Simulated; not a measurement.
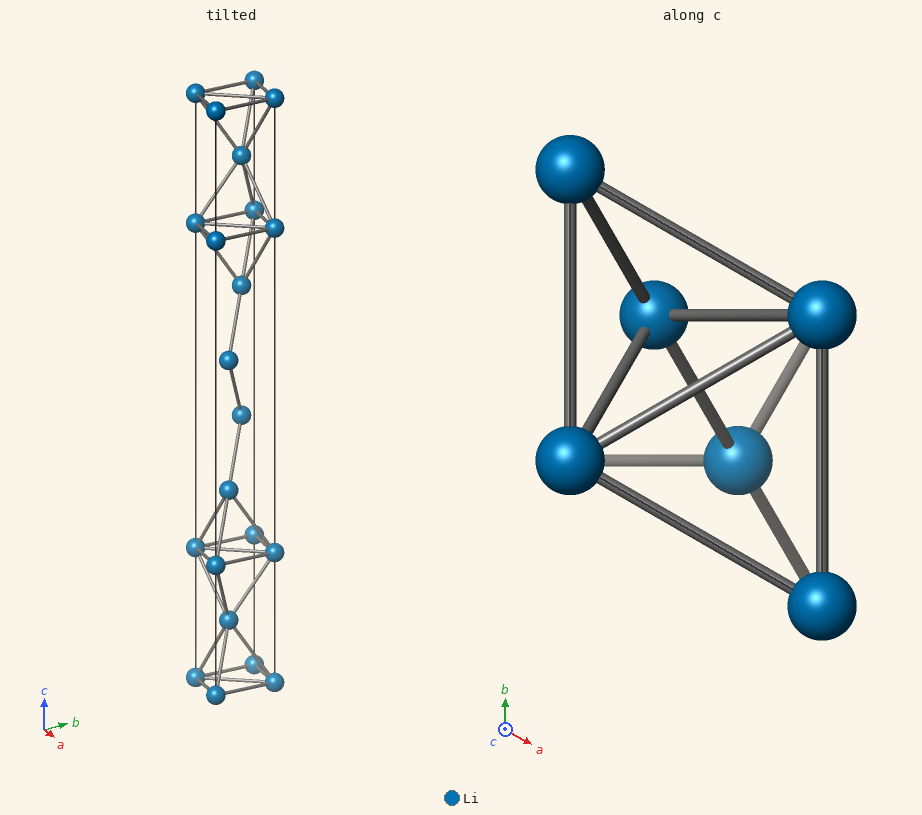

We look at a ball-and-stick model of the crystal slightly off an axis and along the c axis. The frame is the conventional unit cell; atoms at its boundary are shown with their periodic copies.

The element is lithium. The atoms follow space group R-3m (No. 166); the Bravais lattice is rhombohedral (trigonal R). Its structure type: α-samarium (9R) type. The cell holds nine atoms. Li is linked to twelve Li. The bonds build a three-dimensional framework.

The cell started as a measured structure from the Crystallography Open Database. Earlier steps of the study may have refined or changed the cell and positions. A calculation with the program used it as input.

Timing: the RPBE equation of state behind this (3 atoms in its input) took 6.4 s (wall time) on 2 threads (processor not recorded). The program was a development build.
